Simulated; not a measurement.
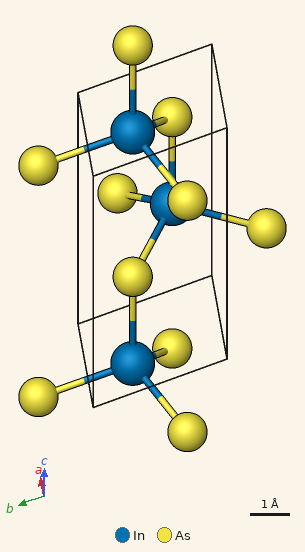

This is solid InAs (built on the wurtzite type) at its r2SCAN-relaxed geometry. Style: ball-and-stick. Shown: the cell of the calculation, from a free direction.

These are results of DFT, PBE, plane waves, PAW, not measurements. Set-up: plane-wave cutoff 420 eV; k-point mesh 12 × 12 × 4; occupations fermi dirac; smearing width 0.02 eV; no spin polarisation.

Now this is done to it. All lengths are scaled by −5.0 % (volume −14.3 %). The atoms were relaxed with r2SCAN under that strain, and this is a single point on that geometry.

Input file:
```yaml
crystal:
  lattice:
    - [4.0964559751, 0.0, 0.0]
    - [-2.0482279876, 3.5476349399, 0.0]
    - [0.0, 0.0, 6.7252117514]
  atoms:
    - { symbol: In, position: [0.3333333333, 0.6666666667, 0.0005505004] }
    - { symbol: In, position: [0.6666666667, 0.3333333333, 0.5005505004] }
    - { symbol: As, position: [0.3333333333, 0.6666666667, 0.3744494996] }
    - { symbol: As, position: [0.6666666667, 0.3333333333, 0.8744494996] }
kpoints:
  mp_grid: { grid: [12, 12, 4] }
  band_path:
    path:
      - [0.0, 0.0, 0.0]
      - [0.5, 0.0, 0.0]
      - [0.3333333333, 0.3333333333, 0.0]
      - [0.0, 0.0, 0.5]
      - [0.5, 0.0, 0.5]
      - [0.3333333333, 0.3333333333, 0.5]
    npoints: 1
hamiltonian:
  xc: pbe
scf:
  occupations: { method: fermi_dirac, width: 0.02 }
  n_extra_bands: 5
output:
  forces: true
  stress: true
  eigenvalues: true
```

Launched with:
```bash
dft run input.yaml --threads 4 --pin off --max-ram 4608MiB --backend cpu --events-out ev --progress --plain --runs-dir out
```

### Predict the response.

It costs 189 meV per atom. Pressure: 2.0 GPa before, 14.5 GPa after. The principal stresses (compression positive) are 14.9 GPa along c and 14.4 GPa across it. The forces stay under 0.01 eV/Å. Near-neighbour distances before and after: As–In 2.645 → 2.513 Å. The space group stays P6_3mc (No. 186).

Drawn alike, the variant:

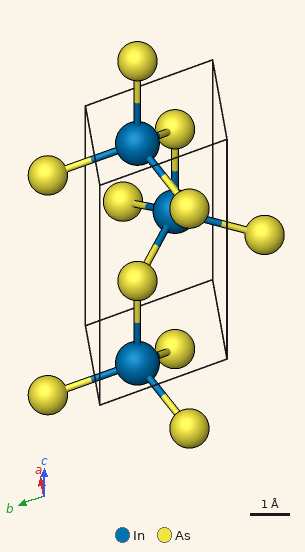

Run times: of two timed runs behind this (PBE single point; inputs of 4 atoms), the shorter took 11 s of wall time and the longer 13 s, on 4 threads of AMD EPYC (Zen 3). The hosts were shared with other jobs. The program was a development build.
